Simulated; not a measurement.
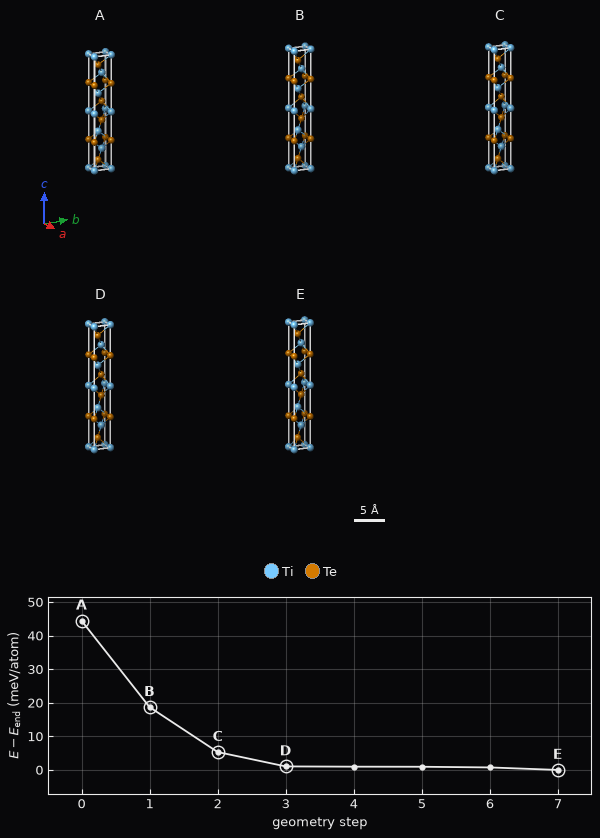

Frames of a relaxation of crystalline TiTe (a generated structure, set up in P6_3/mmc), marked on the history of the run. The picture is a ball-and-stick view of the cell of the calculation, seen slightly off an axis.

Case: stacking ABCACB.

The calculation used DFT PBEsol, scalar-relativistic, plane waves, PAW. (plane-wave cutoff 420 eV; k-point mesh 12 × 12 × 2; occupations gaussian; smearing width 0.1 eV; no spin polarisation; cell and atoms relaxed; force threshold 0.01 eV/Å; at most 45 steps)

Q: Describe the path.

A: The run was cut off at its time limit before it had confirmed the relaxation, so the last structure need not be the relaxed one. The largest moves relative to the cell, 0.083 Å, are those of Ti atoms. Largest moves by element: Ti 0.083 Å, Te 0.020 Å. Cell: a = b 3.939 → 3.752 Å (−4.8 %), c 19.226 → 21.061 Å (+9.5 %). Volume −0.6 %. Among the contacts that change: Te–Te 3.204 → 3.551 Å, Te–Ti 2.782 → 2.828 Å, Te–Ti 2.782 → 2.736 Å, Te–Ti 2.782 → 2.801 Å. Bond angles that change, for instance: Te–Ti–Te 70.3° → 78.7°, Te–Ti–Te 90.1° → 83.1°, Ti–Te–Ti 90.1° → 83.1°. The space group stays P6_3/mmc (No. 194). After 7 geometry steps the energy has fallen by 44.5 meV per atom. The largest force component goes from 0.52 to 0.03 eV/Å. Pressure: 0.53 GPa at the start and −0.06 GPa at the end. From step 0 to 1: Te atoms move most (0.14 Å), volume +0.8 %, energy −25.8 meV per atom. From step 1 to 2: Te atoms move most (0.06 Å), volume −0.5 %, energy −13.4 meV per atom. From step 2 to 3: Te atoms move most (0.05 Å), volume −0.7 %, energy −4.3 meV per atom. From step 3 to 7: Ti atoms move most (0.06 Å), volume −0.2 %, energy −1.0 meV per atom.

| step | E − E(0), meV/atom | largest force component, eV/Å | pressure, GPa | volume, Å³/atom |
| --- | --- | --- | --- | --- |
| 0 | 0.00 | 0.5231 | 0.53 | 21.533 |
| 1 | -25.76 | 0.8855 | -0.33 | 21.709 |
| 2 | -39.13 | 0.4031 | -0.27 | 21.610 |
| 3 | -43.42 | 0.0563 | 0.20 | 21.451 |
| 4 | -43.49 | 0.0137 | 0.00 | 21.496 |
| 5 | -43.52 | 0.0152 | 0.00 | 21.492 |
| 6 | -43.72 | 0.0098 | -0.03 | 21.467 |
| 7 | -44.47 | 0.0296 | -0.06 | 21.400 |

Run time: the PBEsol cell relaxation behind this (12 atoms in its input) was stopped at its time limit after 9.5 min of wall time on one thread of Intel Xeon Platinum 8488C (Sapphire Rapids), with a peak memory of 1 GiB. Command: `dft run input.yaml --threads 1 --pin off --max-ram 2560MiB --backend cpu --events-out ev --progress --plain --runs-dir out`. The host was shared with other jobs. The program was a development build.
